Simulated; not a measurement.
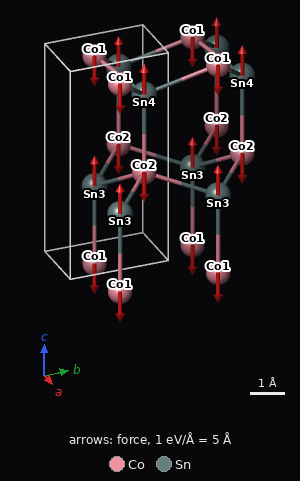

Starting geometry of solid CoSn (a generated structure, set up in P6_3mc) (coarse preliminary run) with the computed forces as red arrows. The picture is a ball-and-stick view of the cell of the calculation, repeated 2 × 2 × 1 with one cell outlined, seen slightly off an axis.

Computed with an electronic-structure code, DFT PBE, scalar-relativistic, plane waves, PAW.

The input:
```yaml
crystal:
  lattice:
    - [3.88349254, 0.0, 0.0]
    - [-1.94174627, 3.36320319, 0.0]
    - [0.0, 0.0, 6.33790324]
  atoms:
    - { symbol: Co, position: [0.66666667, 0.33333333, 0.0], spin: 3.0 }
    - { symbol: Co, position: [0.33333333, 0.66666667, 0.5], spin: 3.0 }
    - { symbol: Sn, position: [0.66666667, 0.33333333, 0.375] }
    - { symbol: Sn, position: [0.33333333, 0.66666667, 0.875] }
basis:
  ecutwfc: 420
kpoints:
  mp_grid: { grid: [6, 6, 4] }
hamiltonian:
  xc: pbe
scf:
  occupations: { method: gaussian, width: 0.1 }
  lower_state_search: "off"
output:
  forces: true
  stress: true
  eigenvalues: true
  populations: true
magnetization:
  spin_polarized: true
relax:
  adjacent_minimum: "off"
  f_tol: 0.04
  max_steps: 70
  cell: { stress_tol: 0.4 }
```

Command:
```bash
dft run input.yaml --threads 1 --pin off --max-ram 2560MiB --backend cpu --events-out ev --progress --plain --runs-dir out
```

Is this structure relaxed? If not, where do the atoms go?

It isn't relaxed: the largest force vector, on Co atoms, is 0.19 eV/Å. The atoms end up moving mostly along the starting forces (cosine between the two patterns 1.00). After 9 accepted moves (12 points after the start) the energy has fallen by 398 meV per atom. Largest force component: 0.19 eV/Å at the start, 0.00017 eV/Å at the end. Pressure: 12.09 GPa at the start and 0.27 GPa at the end. The line search rejected the trial step at point 7 of the run, counted from 0. At 2 points the geometry stayed and the basis and grid were re-selected for the new cell (energy shift of 14.9 meV per atom at most each time). The largest moves relative to the cell, 0.31 Å, are those of Co1, Co2, Sn3 and Sn4. Sn4 goes along +c. By element the largest moves are Sn 0.31 Å, Co 0.31 Å. The volume changes by +1.3 %, with a = b 3.883 → 4.389 Å (+13.0 %), c 6.338 → 5.029 Å (−20.7 %). Some distances before and after: Co1–Sn3 3.961 → 2.514 Å, Co1–Sn4 2.378 → 2.534 Å, Co1–Sn3 (another image) 2.377 → 2.514 Å. New near contacts form: Co1–Sn3 (3.96 → 2.51 Å), Co2–Sn4 (3.96 → 2.51 Å). Bond angles that change, for instance: Sn3–Co1–Sn4 109.5° → 90.0°, Co1–Sn3–Co2 109.5° → 90.0°, Co2–Sn3–Co2 109.5° → 120.0°. The space group (tolerance 0.01 Å) goes from P6_3mc (No. 186) to P6_3/mmc (No. 194). The program noted that the starting moments weren't kept. The run may lie on a higher electronic state than the lowest, so the end point isn't shown to be the ground-state structure. Cost: 11 min on 1 thread of Intel(R) Xeon(R) Processor @ 2.50GHz (Skylake/Cascade Lake), on a shared host, peak memory 0.44 GiB.
